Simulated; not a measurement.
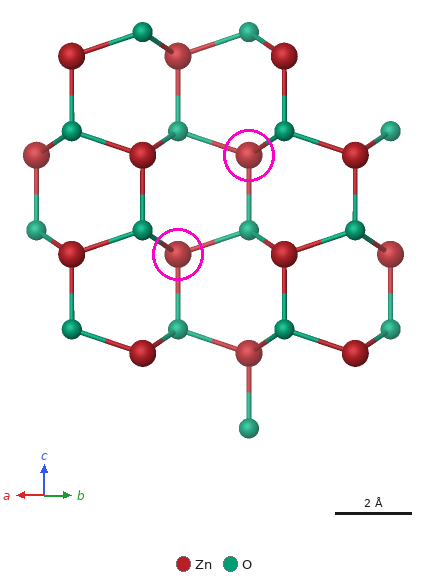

Perfect ZnO. A ball-and-stick model of the atoms within 6.0 Å of one point, in a slice 4.2 Å thick across the line of sight, seen along [110].

All numbers below come from DFT, PBEsol, PAW, plane waves. Settings: plane-wave cutoff 420 eV; k-point mesh 1 × 1 × 1; mesh shifted by (0.25, 0.25, 0.25); collinear spin. Fermi-Dirac smearing of 0.01 eV. The axes drawn are those of the host's conventional cell.

A zinc atom is replaced by indium and a zinc atom is taken out (a vacancy), the two sites 3.2 Å apart at the ringed places, in charge state 0. The supercell has 96 sites, and the atoms are relaxed at the host's cell.

Question: How do the neighbours respond?

Answer: In the host the Zn atom has 4 O at 1.97 Å; the In atom ends with 4 O at 1.99 to 2.14 Å. Around the empty Zn site the host had 4 O at 1.97 Å; after relaxation the nearest atoms are 4 O at 2.11 to 2.15 Å. Of the host's atoms, an oxygen atom moves furthest from its site, by 0.22 Å. The In atom itself moves about 0.22 Å from where it was put, the exact value depending on how a shift of the host is counted. The cell's net moment is 1.00 μB.

The relaxed defect, seen from the same direction:

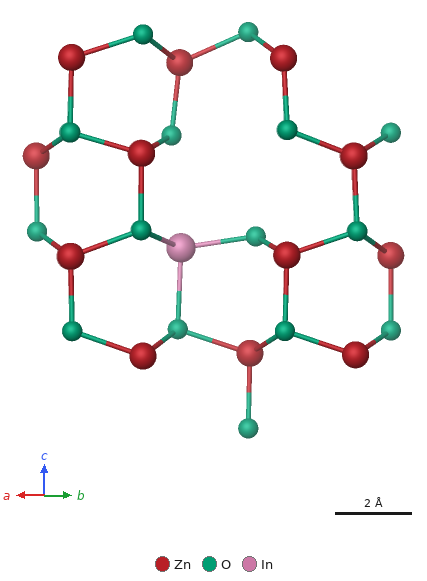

The PBEsol relaxation behind this (95 atoms in its input) took 8 s of wall time on one NVIDIA GB200 GPU, with 8 threads of Arm Neoverse V2. Launch command: `dft run in.yaml --threads 8 --pin off --max-ram 118750MiB --runs-dir r --events-out ev --progress --plain --backend cuda --devices 0, --max-vram 170GiB`. The machine was shared with other jobs. The program was a development build.
